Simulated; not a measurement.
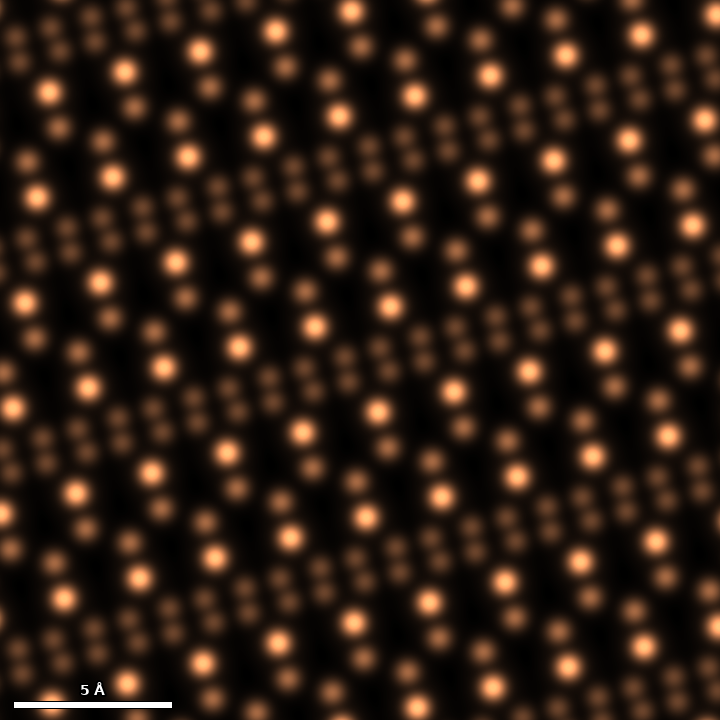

Dark-field STEM-like image of PaBr₄ (I4_1/amd, No. 141) along [112]. Simulated incoherent Z contrast: every atom adds Z^1.8 spread by a probe of 0.54 Å full width; channelling and multiple scattering are left out. The probe carries 15 % of its weight in a tail 2.5 times as wide. The display is stretched by a gamma of 0.65; percentages refer to the linear signal. Structure used: the geometry relaxed at fixed volume with DFT PBE, scalar-relativistic, plane waves, PAW.

Question: Interpret the image.

Answer: The columns repeat on a rectangular net of 2.49 × 6.28 Å (plane group p2mg). The brightest columns hold 1 Pa per repeat; in falling brightness follow 2 Br (about 35 %), 1 Br (about 20 %). Brightness is counted from the darkest point of the image. The shortest distance between visible columns is 0.79 Å in projection (between Br columns). Along the beam the structure repeats every 20.63 Å (by the cell; the image doesn't show it).

| column | atoms along the beam per repeat | peak brightness |
| --- | --- | --- |
| Pa | 1 Pa | 100 % |
| Br | 2 Br | 35 % |
| Br | 1 Br | 20 % |

The PBE fixed-volume relaxation behind this (10 atoms in its input) took 50 s of wall time on 4 threads of Arm Neoverse V1. Command: `dft run input.yaml --threads 4 --pin off --max-ram 6144MiB --backend cpu --events-out ev --progress --plain --runs-dir out`. The host was shared, so the time is rough. The program was a development build.
